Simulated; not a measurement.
**linear Na chain: how converged is the conductance?**

How cheap may the settings be?

Program: an electronic-structure code. Level of theory: DFT PBE, plane waves, PAW; relaxation of a chain's period, in the first sound run; inputs show where later runs differ. Results are calculated unless marked as measured.

## (1) Starting point

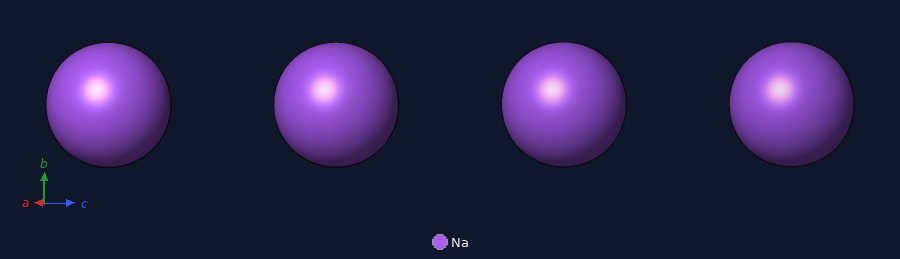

The cell as given, from the side, with the c axis across the page (sodium purple). 1×1×3 cells are drawn. Some periodic images of atoms are drawn too.

The cell holds 1 atom: 1 Na. Its edges and angles: a = 7.500 Å, b = 7.500 Å, c = 3.088 Å, α = 90.0°, β = 90.0°, γ = 90.0°. Vacuum lies along a and b. The structure's axis is c.

## (2) The relaxed wire

Band widths follow the bond lengths, so the chain is relaxed first. The atoms and the third cell vector are free; the box across stays fixed as vacuum. Moments are seeded so that a magnetic state can form if it lies lower. A Fermi-Dirac smearing is set since the result may be a metal. The pressure printed is a third of the stress's trace over the whole box, vacuum included; only the stress along the axis is relaxed.

File input.yaml:

```yaml
crystal:
  lattice:
    - [7.5, 0.0, 0.0]
    - [0.0, 7.5, 0.0]
    - [0.0, 0.0, 3.0876]
  atoms:
    - { symbol: Na, position: [0.5, 0.5, 0.0], spin: 0.5 }
magnetization:
  spin_polarized: true
kpoints:
  mp_grid: { grid: [1, 1, 26] }
scf:
  occupations: { method: fermi_dirac, width: 0.05 }
hamiltonian:
  xc: pbe
relax:
  cell: { fix: [a, b, alpha, beta, gamma] }
  max_steps: 60
```

Command:

```sh
$ dft run input.yaml --threads 4 --pin off --max-ram 8192MiB --backend cpu --events-out ev --progress --plain --runs-dir out
```

Numbers of over 12 decimals in the logs are rounded to 6 here.

The log of the run:

```text
Engine: dft, x86_64-unknown-linux-gnu
Pseudopotentials: kind: paw
Pseudopotential: Na, paw, valence charge 9, recommended cutoff 420 eV (normal), Na.paw
Functional definition: PBE
  parameter kappa = 0.804
  parameter beta = 0.066725
  exchange = pbe_x(kappa = kappa, mu = beta*pi^2/3)
  correlation = pbe_c(beta = beta)
Crystal: 1 atoms, lattice volume = 173.678 Å³
Basis set: ecut = 420 eV, 3395 PW (Γ), exchange–correlation on 108×108×48 points (8 copies of the dense FFT grid, shifted against one another)
Bands: 9, of which v1, the nominal top of the filled ones, is band 5 counted from 1 (4 counted from 0)
Symmetry: 16 space group operations
Space group: P4/mmm (ITA 123), of the structure as read, at distance tolerance 5.6e-5 Å
Magnetic group: BNS 123.339 (UNI 999), of the structure as read, at distance tolerance 5.6e-5 Å
k-points: 14 of 26
Non-local potential: Na, projectors of the file, l = 0: 3, l = 1: 2, l = 2: 1
PAW form: soft (Blöchl's): semilocal exchange-correlation on the pseudo side does not see the compensation charge
PAW one-centre angular grid: Na, 110 points (default); XC on 64 Gauss nodes
Initial density: superposition of atomic densities (neutral atoms: chi_scale 0, normalization atom)
Starting moments: Σ|m| = 0.5 μB on 1 of 1 site
Initial wavefunctions: pseudopotential atomic-orbital guess
Functional: x = pbe(κ = 0.804, μ = 0.219515), c = pbe(β = 0.066725)
iter 1 solved again at ethr=1.01e-4 eV; its pass at ethr=3.10e-3 eV (dr2=9.09e-3 eV) is discarded
SCF iter   1: F=—  HF=-1485.818323 eV  |F-HF|=—  |Δ(HF+E_count)|=         —  Δρ=1.68e-2 (↑1.68e-2 ↓1.58e-2)  dr2=9.38e-3  dr2_m=4.23e-1  M=0.015 μB ∫|m|=0.032 μB  β_m=0.30  ethr=1.01e-4  ⟨swp⟩=1.1  Hψ=2021  notcnv=0
preconditioner: auto → none  [insulator: Δε(μ)=0.205 eV  Ē_g=4.126 eV  σ=0.050 eV  W_gap=0.77  n_scr=8 (ndim 8)  ℏωp=2.8 eV  f_vac=0.529  D(μ)=0.36/eV (n_scr^D=0)  ε∞_Penn≈1.5]
SCF iter   2: F=—  HF=-1485.868448 eV  |F-HF|=—  |Δ(HF+E_count)|=   5.01e-2  Δρ=1.18e-2 (↑1.18e-2 ↓1.14e-2)  dr2=4.63e-3  dr2_m=2.14e-1  M=0.011 μB ∫|m|=0.023 μB  β_m=0.30  ethr=1.01e-4  ⟨swp⟩=2.5  Hψ=379  notcnv=0
SCF iter   3: F=—  HF=-1485.895739 eV  |F-HF|=—  |Δ(HF+E_count)|=   2.73e-2  Δρ=8.40e-3 (↑8.12e-3 ↓8.40e-3)  dr2=1.22e-4  dr2_m=1.09e-1  M=0.007 μB ∫|m|=0.017 μB  β_m=0.30  ethr=5.15e-5  ⟨swp⟩=2.0  Hψ=433  notcnv=0
SCF iter   4: F=—  HF=-1485.907958 eV  |F-HF|=—  |Δ(HF+E_count)|=   1.22e-2  Δρ=5.91e-3 (↑5.87e-3 ↓5.91e-3)  dr2=7.17e-6  dr2_m=5.52e-2  M=0.005 μB ∫|m|=0.012 μB  β_m=0.30  ethr=1.36e-6  ⟨swp⟩=2.0  Hψ=366  notcnv=0
SCF iter   5: F=—  HF=-1485.914122 eV  |F-HF|=—  |Δ(HF+E_count)|=   6.16e-3  Δρ=4.20e-3 (↑4.20e-3 ↓4.19e-3)  dr2=1.98e-6  dr2_m=2.80e-2  M=0.004 μB ∫|m|=0.009 μB  β_m=0.30  ethr=7.96e-8  ⟨swp⟩=2.0  Hψ=381  notcnv=0
SCF iter   6: F=—  HF=-1485.917242 eV  |F-HF|=—  |Δ(HF+E_count)|=   3.12e-3  Δρ=2.99e-3 (↑2.99e-3 ↓2.99e-3)  dr2=1.75e-8  dr2_m=1.43e-2  M=0.003 μB ∫|m|=0.007 μB  β_m=0.30  ethr=2.20e-8  ⟨swp⟩=2.2  Hψ=386  notcnv=0
Mixer restart at iter 6: flushing history
spin-set hold released at iteration 6 (site moments contracting): the magnetisation degrees of freedom join the quasi-Newton model from the next iteration; the mixer history was flushed
SCF iter   7: F=—  HF=-1485.918821 eV  |F-HF|=—  |Δ(HF+E_count)|=   1.58e-3  Δρ=2.14e-3 (↑2.14e-3 ↓2.14e-3)  dr2=7.89e-9  dr2_m=7.26e-3  M=0.002 μB ∫|m|=0.005 μB  β_m=0.65  ethr=1.94e-10  ⟨swp⟩=3.0  Hψ=507  notcnv=0
SCF iter   8: F=—  HF=-1485.920456 eV  |F-HF|=—  |Δ(HF+E_count)|=   1.63e-3  Δρ=2.37e-5 (↑2.37e-5 ↓2.34e-5)  dr2=2.85e-9  dr2_m=8.82e-7  M=0.000 μB ∫|m|=0.000 μB  β_m=0.82  ethr=8.76e-11  ⟨swp⟩=4.7  Hψ=636  notcnv=0
SCF iter   9: F=—  HF=-1485.920457 eV  |F-HF|=—  |Δ(HF+E_count)|=   9.64e-7  Δρ=5.74e-6 (↑5.31e-6 ↓5.74e-6)  dr2=6.69e-10  dr2_m=4.84e-8  M=0.000 μB ∫|m|=0.000 μB  β_m=0.91  ethr=3.16e-11  ⟨swp⟩=3.6  Hψ=637  notcnv=0
SCF iter  10: F=—  HF=-1485.920457 eV  |F-HF|=—  |Δ(HF+E_count)|=   1.40e-7  Δρ=7.43e-7 (↑7.43e-7 ↓6.23e-7)  dr2=1.14e-9  dr2_m=1.64e-10  M=0.000 μB ∫|m|=0.000 μB  β_m=0.77  ethr=7.43e-12  ⟨swp⟩=3.5  Hψ=631  notcnv=0
SCF iter  11: F=—  HF=-1485.920457 eV  |F-HF|=—  |Δ(HF+E_count)|=  4.57e-10  Δρ=2.40e-7 (↑2.31e-7 ↓2.40e-7)  dr2=3.94e-12  dr2_m=8.67e-11  M=0.000 μB ∫|m|=0.000 μB  β_m=0.88  ethr=7.43e-12  ⟨swp⟩=3.0  Hψ=591  notcnv=0
SCF iter  12: F=-1485.920457 eV  HF=-1485.920457 eV  |F-HF|=2.25e-11  |Δ(HF+E_count)|=   1.73e-9  Δρ=2.15e-8 (↑2.06e-8 ↓2.15e-8)  dr2=9.14e-15  dr2_m=7.00e-13  M=0.000 μB ∫|m|=0.000 μB  ethr=1.00e-12  ⟨swp⟩=2.5  Hψ=506  notcnv=0
WARN: the starting moments were not kept: the SCF closed with an absolute magnetisation of 1.1e-6 μB, where they sum to 0.5 μB in size (1 site). That is at most 0.1 of that sum. Measured as dr2_m measures the in/out step, that magnetisation stands 1.2e-13 eV from none, at or under the dr2_threshold of 1.0e-7 eV: it is no larger than a step whose dr2_m would equal this threshold. The system may hold no moment; this SC [...]
SCF 1 converged in 12 iterations: F = -1485.920457 eV  dr2 = 9.14e-15
  greatest PAW one-centre occupation: 0.999 electrons in one spin orbital (limit 2), on the Na atom at site 0 (counted from 0), in its partial waves of l = 0
relax step   1: F+E_penalty+E_count = -1485.92045711 eV  Δ(F+E_penalty+E_count) = +0.000e0 eV  max|allowed force component| = 0.000e0 eV/Å  Δτ_max = 0.0000 Å  P = -0.059 GPa  Ω = 173.678 Å³  fix = [a, b, alpha, beta, gamma]  reactions: a -0.377, b -0.377 GPa  (12 SCF iters, dr2 threshold 1.00e-7 eV, accepted)
Crystal: 1 atoms, lattice volume = 175.344 Å³
Basis set: ecut = 420 eV, 3435 PW (Γ), exchange–correlation on 108×108×48 points (8 copies of the dense FFT grid, shifted against one another)
Initial density: handed on by an earlier stage of this run
Starting moments: Σ|m| = 0.5 μB on 1 of 1 site; this step starts from the density that it was given
Initial wavefunctions: those handed on with the density
iter 1 solved again at ethr=8.76e-8 eV; its pass at ethr=3.10e-3 eV (dr2=7.88e-6 eV) is discarded
SCF iter   1: F=—  HF=-1485.926026 eV  |F-HF|=—  |Δ(HF+E_count)|=         —  Δρ=1.51e-4 (↑1.51e-4 ↓1.38e-4)  dr2=5.59e-6  dr2_m=3.31e-5  M=-0.000 μB ∫|m|=0.001 μB  β_m=0.30  ethr=8.76e-8  ⟨swp⟩=3.2  Hψ=2247  notcnv=0
preconditioner: auto → none  [insulator: Δε(μ)=0.297 eV  Ē_g=4.081 eV  σ=0.050 eV  W_gap=0.90  n_scr=8 (ndim 8)  ℏωp=2.8 eV  f_vac=0.553  D(μ)=0.28/eV (n_scr^D=0)  ε∞_Penn≈1.5]
[...]
iter 1 solved again at ethr=2.17e-6 eV; its pass at ethr=3.10e-3 eV (dr2=1.95e-4 eV) is discarded
SCF iter   1: F=—  HF=-1485.938640 eV  |F-HF|=—  |Δ(HF+E_count)|=         —  Δρ=1.16e-4 (↑1.16e-4 ↓1.16e-4)  dr2=1.82e-4  dr2_m=1.12e-12  M=-0.000 μB ∫|m|=0.000 μB  β_m=0.30  ethr=2.17e-6  ⟨swp⟩=2.2  Hψ=2230  notcnv=0
preconditioner: auto → none  [insulator: Δε(μ)=0.256 eV  Ē_g=3.830 eV  σ=0.050 eV  W_gap=0.86  n_scr=8 (ndim 8)  ℏωp=2.7 eV  f_vac=0.540  D(μ)=0.41/eV (n_scr^D=0)  ε∞_Penn≈1.5]
SCF iter   2: F=—  HF=-1485.939566 eV  |F-HF|=—  |Δ(HF+E_count)|=   9.26e-4  Δρ=7.61e-5 (↑7.61e-5 ↓7.61e-5)  dr2=1.10e-5  dr2_m=6.97e-13  M=-0.000 μB ∫|m|=0.000 μB  β_m=0.34  ethr=2.02e-6  ⟨swp⟩=1.9  Hψ=358  notcnv=0
SCF iter   3: F=—  HF=-1485.942371 eV  |F-HF|=—  |Δ(HF+E_count)|=   2.80e-3  Δρ=4.71e-5 (↑4.71e-5 ↓4.71e-5)  dr2=1.10e-5  dr2_m=3.78e-13  M=-0.000 μB ∫|m|=0.000 μB  β_m=0.49  ethr=1.22e-7  ⟨swp⟩=2.4  Hψ=372  notcnv=0
SCF iter   4: F=—  HF=-1485.945039 eV  |F-HF|=—  |Δ(HF+E_count)|=   2.67e-3  Δρ=2.67e-5 (↑2.67e-5 ↓2.66e-5)  dr2=1.48e-5  dr2_m=1.80e-13  M=-0.000 μB ∫|m|=0.000 μB  β_m=0.75  ethr=1.22e-7  ⟨swp⟩=2.3  Hψ=368  notcnv=0
SCF iter   5: F=—  HF=-1485.946833 eV  |F-HF|=—  |Δ(HF+E_count)|=   1.79e-3  Δρ=1.03e-5 (↑1.03e-5 ↓1.03e-5)  dr2=5.87e-6  dr2_m=6.89e-14  M=-0.000 μB ∫|m|=0.000 μB  β_m=0.87  ethr=1.22e-7  ⟨swp⟩=2.1  Hψ=364  notcnv=0
SCF iter   6: F=—  HF=-1485.947088 eV  |F-HF|=—  |Δ(HF+E_count)|=   2.54e-4  Δρ=4.50e-6 (↑4.50e-6 ↓4.49e-6)  dr2=1.44e-6  dr2_m=3.63e-15  M=-0.000 μB ∫|m|=0.000 μB  β_m=0.82  ethr=6.53e-8  ⟨swp⟩=1.9  Hψ=332  notcnv=0
SCF iter   7: F=—  HF=-1485.947092 eV  |F-HF|=—  |Δ(HF+E_count)|=   4.59e-6  Δρ=2.53e-6 (↑2.53e-6 ↓2.53e-6)  dr2=4.37e-7  dr2_m=1.56e-14  M=-0.000 μB ∫|m|=0.000 μB  β_m=0.91  ethr=1.60e-8  ⟨swp⟩=1.6  Hψ=270  notcnv=0
SCF iter   8: F=—  HF=-1485.947093 eV  |F-HF|=—  |Δ(HF+E_count)|=   7.51e-7  Δρ=9.19e-7 (↑9.19e-7 ↓9.17e-7)  dr2=4.26e-8  dr2_m=7.27e-15  M=-0.000 μB ∫|m|=0.000 μB  β_m=0.95  ethr=4.85e-9  ⟨swp⟩=1.6  Hψ=270  notcnv=0
SCF iter   9: F=—  HF=-1485.947093 eV  |F-HF|=—  |Δ(HF+E_count)|=   1.32e-7  Δρ=2.79e-7 (↑2.79e-7 ↓2.79e-7)  dr2=5.86e-9  dr2_m=1.16e-15  M=-0.000 μB ∫|m|=0.000 μB  β_m=0.98  ethr=4.73e-10  ⟨swp⟩=1.7  Hψ=272  notcnv=0
SCF iter  10: F=—  HF=-1485.947093 eV  |F-HF|=—  |Δ(HF+E_count)|=   2.85e-8  Δρ=1.68e-7 (↑1.68e-7 ↓1.68e-7)  dr2=2.04e-9  dr2_m=4.83e-17  M=-0.000 μB ∫|m|=0.000 μB  β_m=0.99  ethr=6.52e-11  ⟨swp⟩=1.6  Hψ=270  notcnv=0
SCF iter  11: F=—  HF=-1485.947093 eV  |F-HF|=—  |Δ(HF+E_count)|=   2.89e-9  Δρ=1.21e-8 (↑1.21e-8 ↓1.20e-8)  dr2=1.22e-11  dr2_m=3.99e-18  M=-0.000 μB ∫|m|=0.000 μB  β_m=0.94  ethr=2.27e-11  ⟨swp⟩=1.6  Hψ=270  notcnv=0
SCF iter  12: F=—  HF=-1485.947181 eV  |F-HF|=—  |Δ(HF+E_count)|=   8.81e-5  Δρ=3.36e-7 (↑3.36e-7 ↓3.36e-7)  dr2=3.71e-9  dr2_m=3.70e-19  M=-0.000 μB ∫|m|=0.000 μB  β_m=0.94  ethr=1.00e-12  ⟨swp⟩=6.8  Hψ=920  notcnv=0
SCF iter  13: F=—  HF=-1485.947181 eV  |F-HF|=—  |Δ(HF+E_count)|=  7.87e-10  Δρ=3.34e-7 (↑3.34e-7 ↓3.34e-7)  dr2=3.69e-9  dr2_m=1.20e-18  M=-0.000 μB ∫|m|=0.000 μB  β_m=0.60  ethr=1.00e-12  ⟨swp⟩=1.5  Hψ=266  notcnv=0
SCF iter  14: F=—  HF=-1485.947181 eV  |F-HF|=—  |Δ(HF+E_count)|=   4.55e-9  Δρ=3.28e-7 (↑3.27e-7 ↓3.28e-7)  dr2=3.57e-9  dr2_m=5.58e-18  M=-0.000 μB ∫|m|=0.000 μB  β_m=0.39  ethr=1.00e-12  ⟨swp⟩=1.6  Hψ=270  notcnv=0
SCF iter  15: F=—  HF=-1485.947181 eV  |F-HF|=—  |Δ(HF+E_count)|=   6.60e-9  Δρ=3.39e-7 (↑3.39e-7 ↓3.39e-7)  dr2=3.81e-9  dr2_m=3.13e-18  M=-0.000 μB ∫|m|=0.000 μB  β_m=0.21  ethr=1.00e-12  ⟨swp⟩=1.6  Hψ=270  notcnv=0
SCF iter  16: F=—  HF=-1485.947181 eV  |F-HF|=—  |Δ(HF+E_count)|=   6.08e-8  Δρ=2.08e-7 (↑2.08e-7 ↓2.08e-7)  dr2=1.44e-9  dr2_m=9.36e-17  M=-0.000 μB ∫|m|=0.000 μB  β_m=0.27  ethr=1.00e-12  ⟨swp⟩=2.4  Hψ=294  notcnv=0
SCF iter  17: F=—  HF=-1485.947181 eV  |F-HF|=—  |Δ(HF+E_count)|=   6.31e-9  Δρ=1.89e-7 (↑1.89e-7 ↓1.89e-7)  dr2=1.16e-9  dr2_m=8.15e-17  M=-0.000 μB ∫|m|=0.000 μB  β_m=0.37  ethr=1.00e-12  ⟨swp⟩=1.6  Hψ=270  notcnv=0
SCF iter  18: F=—  HF=-1485.947181 eV  |F-HF|=—  |Δ(HF+E_count)|=   1.94e-8  Δρ=1.13e-7 (↑1.13e-7 ↓1.13e-7)  dr2=4.19e-10  dr2_m=1.09e-16  M=-0.000 μB ∫|m|=0.000 μB  β_m=0.68  ethr=1.00e-12  ⟨swp⟩=2.0  Hψ=280  notcnv=0
SCF iter  19: F=-1485.947181 eV  HF=-1485.947181 eV  |F-HF|=1.87e-10  |Δ(HF+E_count)|=   1.11e-8  Δρ=6.65e-9 (↑6.65e-9 ↓6.63e-9)  dr2=1.97e-13  dr2_m=3.14e-17  M=0.000 μB ∫|m|=0.000 μB  ethr=1.00e-12  ⟨swp⟩=3.3  Hψ=914  notcnv=0
the starting moments were not kept: the SCF closed with an absolute magnetisation of 2.5e-9 μB, where they sum to 0.5 μB in size (1 site). That is at most 0.1 of that sum. Measured as dr2_m measures the in/out step, that magnetisation stands 8.4e-19 eV from none, at or under the dr2_threshold of 1.0e-11 eV: it is no larger than a step whose dr2_m would equal this threshold.
SCF 6 converged in 19 iterations: F = -1485.947181 eV  dr2 = 1.97e-13
relax step   6: F+E_penalty+E_count = -1485.94718147 eV  Δ(F+E_penalty+E_count) = -2.376e-4 eV  max|allowed force component| = 0.000e0 eV/Å  Δτ_max = 0.0000 Å  P = -0.236 GPa  Ω = 189.541 Å³  fix = [a, b, alpha, beta, gamma]  reactions: a -0.359, b -0.359 GPa  stress off target by 1.18e-2 GPa on what of the cell is left free  SCF on the basis re-selected at this cell (its energy is not comparable with the rows above)  (19 SCF iters)
basis re-selected at this cell: Δ(F+E_penalty+E_count) = -2.376e-4 eV, ΔP = +0.004 GPa vs the last step (what re-selecting the basis moved, of the pressure what is left beyond the Pulay correction that the steps carried, after the strain that the cell walked since its last selection, with what the two solves' SCF thresholds leave and, on support functions, any second-order correction that the steps lacked; it is no measure of the basis error at this ecutwfc). This SCF's stress stands 1.18e-2 GPa from its target on what of the cell is left free (relax.cell.stress_tol is 5.00e-2 GPa) and its largest allowed force component is 0.00e0 eV/Å (relax.f_tol is 1.00e-2 eV/Å): [rest of the remark cut]
SCF converged after 19 iterations
Magnetization: 0.0000 μB (4.5000 up, 4.5000 down)
Absolute magnetization: 0.0000 μB (∫|ρ↑−ρ↓|, with the PAW one-centre terms)
Spin contamination: 0.0000 ħ² per cell (⟨S²⟩ above its minimum at these occupations)
Per-site moments (μB) at R_I (Å): [(3.434774072676941e-10, 1.389966)]
Free energy (F): -1485.947181 eV
Harris-Foulkes:  -1485.947181 eV  (|F-HF|=1.87e-10)
Internal energy: -1485.943128 eV  (E = F + TS)
E sigma→0 (E₀):  -1485.945155 eV
Entropy (-TS):   -0.004054 eV (-4.054 meV/atom)
Fermi energy:    -2.214252 eV
--- Per-component energies (eV) ---
  E_band       = -279.715680
  E_kinetic    = 119.350082
  E_local      = -1979.769375  (includes V_loc(G=0)·N_el)
  E_nonlocal   = 115.023983
  E_hartree    = 776.922697
  E_xc         = -37.435591
  E_vxc        = -48.057184  (∫ρ·V_xc dr)
  E_paw        = -263.225140  (= ΣΔE_a)
  E_vpaw       = -40.108540  (= ΣTr[D̂ρ^β])
  E_aug_tail   = -0.000032  (compensation charges beyond the density's cutoff)
  E_ewald      = -216.809753
  E_smearing   = -0.004054  (= −TS)
  E_closure    = -0.000000  (closes the sum)
  Σ components = -1485.947181   (vs F -1485.947181, Δ=0.00e0)
--- Forces (eV/Å), atoms counted from 1 ---
  atom   1  Na    -0.00000000    -0.00000000    -0.00000000
  max |Σ_I F_I| component: 6.31e-29 eV/Å
--- Stress (GPa, compression-positive) ---
       -0.359217       0.000000      -0.000000
        0.000000      -0.359217       0.000000
       -0.000000       0.000000       0.011793
  P = ⅓ Tr σ = -0.2355 GPa (-2.355 kbar)
--- Relaxed structure (5 steps of the walk, 5 accepted, 1 SCFs on fresh bases) ---
  F+E_penalty+E_count = -1485.94718147 eV   max|allowed force component| = 0.000e0 eV/Å   (the final SCF, on the basis selected at the relaxed cell)
  cell:  # Å, volume = 189.5408 Å³
    - [7.5, 0.0, 0.0]
    - [0.0, 7.5, 0.0]
    - [0.0, 0.0, 3.369613]
  atoms:
    - { symbol: Na, position: [0.5, 0.5, 0.0] }
```

Run time: 2.1 s. Hardware: 4 threads of AMD EPYC 9R45, shared host; peak memory 0.51 GiB; 7.3 s of CPU time.

Step by step:

| step | energy less that of the first step (eV) | largest force component (eV/Å) | pressure (GPa) | volume (Å³) |
| --- | --- | --- | --- | --- |
| 1 | 0.0000 | 0.0000 | -0.06 | 173.68 |
| 2 | -0.0056 | 0.0000 | -0.08 | 175.34 |
| 3 | -0.0233 | 0.0000 | -0.18 | 183.81 |
| 4 | -0.0264 | 0.0000 | -0.23 | 188.57 |
| 5 | -0.0265 | 0.0000 | -0.24 | 189.54 |
| 6* | -0.0267 | 0.0000 | -0.24 | 189.54 |

Relaxation steps marked * repeat the geometry before them on a plane-wave basis chosen anew for their cell, so energy and pressure can jump there.

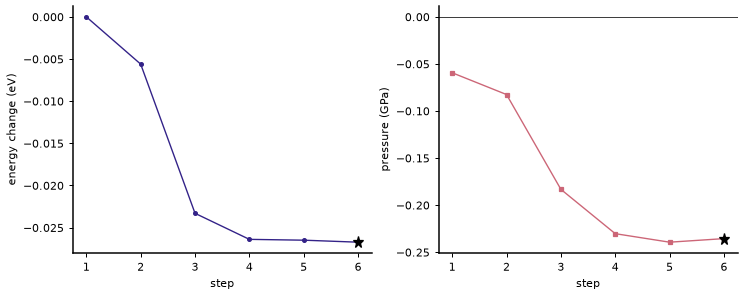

Energy and pressure along the relaxation. Stars mark steps on a basis chosen anew.

| cell as run | before | after | change |
| --- | --- | --- | --- |
| c (Å) | 3.088 | 3.370 | +9.1 % |

Final coordinates:

```cif
data_structure
_symmetry_space_group_name_H-M 'P 1'
_symmetry_Int_Tables_number 1
_cell_length_a 7.5000
_cell_length_b 7.5000
_cell_length_c 3.3696
_cell_angle_alpha 90.000
_cell_angle_beta 90.000
_cell_angle_gamma 90.000
_cell_volume 189.54
loop_
_atom_site_label
_atom_site_type_symbol
_atom_site_fract_x
_atom_site_fract_y
_atom_site_fract_z
_atom_site_occupancy
Na1 Na 0.50000 0.50000 0.00000 1
```

This step gave:

| Property | Result |
| --- | --- |
| energy at zero smearing | -1485.9452 eV |
| cell length along the wire | 3.370 Å |

The cell's length comes to 3.370 Å with no moment.

[end of part 1 of 4]

[Logs are printed without paths, hosts, clocks, repeated set-up lines and the standing remarks that a program may print on its own settings, such as how far it seeks lower states.]

[Hosts, paths, dates, database ids (printed as entryN), source tags and the programs' standing remarks are cut or masked in the printed files.]
